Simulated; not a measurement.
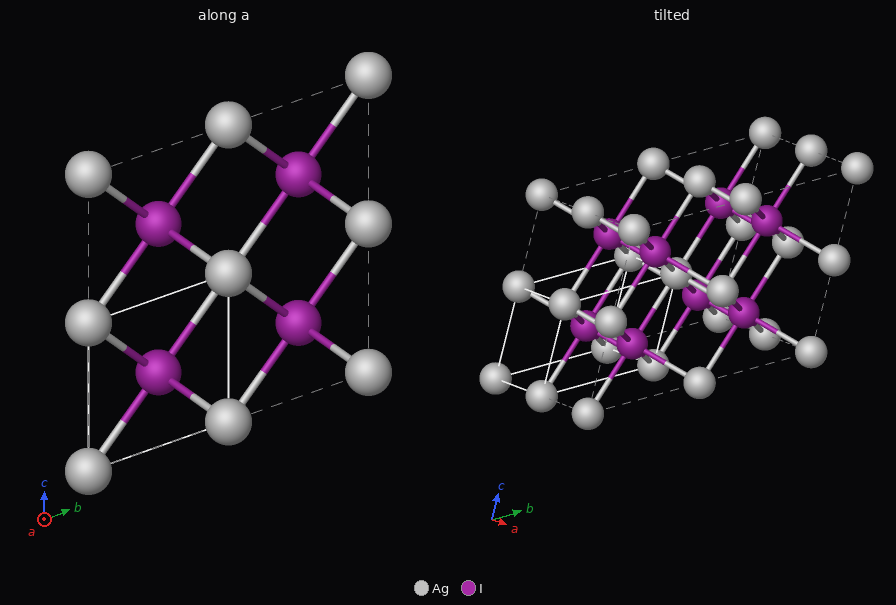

A ball-and-stick rendering, viewed along the a axis and slightly off an axis. The picture spans 2×2×2 cells, one simulation cell being drawn with solid lines.

This input was run:
```yaml
crystal:
  lattice:
    - [0.0, 3.0625533078, 3.0625533078]
    - [3.0625533078, 0.0, 3.0625533078]
    - [3.0625533078, 3.0625533078, 0.0]
  atoms:
    - { symbol: Ag, position: [0.0, 0.0, 0.0] }
    - { symbol: I, position: [0.5, 0.5, 0.5] }
kpoints:
  mp_grid: { grid: [6, 6, 6] }
hamiltonian:
  xc: r2scan
scf:
  occupations: { method: fixed }
dielectric: {}
```
Run as:
```sh
dft run input.yaml --threads 2 --pin off --max-ram 2211MiB --backend cpu --events-out ev --progress --plain --runs-dir out
```

Method used: DFT, r2SCAN, plane waves, PAW. It ran with E_cut = 500 eV, a 6×6×6 mesh of k-points, no spin polarisation.

Question: Is the electronic structure metallic or gapped?

Answer: A semiconductor at this level, with a gap of 1.19 eV, indirect; the smallest direct gap is 3.04 eV.

Question: What is the electronic dielectric constant?

Answer: ε∞ averages 6.5.

The structure comes from a structure type filled with these elements by a generator (whether the compound takes this form wasn't checked). Earlier steps of the study may have refined or changed the cell and positions. It was the input of a calculation with the program.

The run behind this (2 atoms in its input) took 96 s of wall time on 2 threads of Arm Neoverse N1, with a peak memory of 0.83 GiB. The host was shared, so the time is rough. The program was a development build.
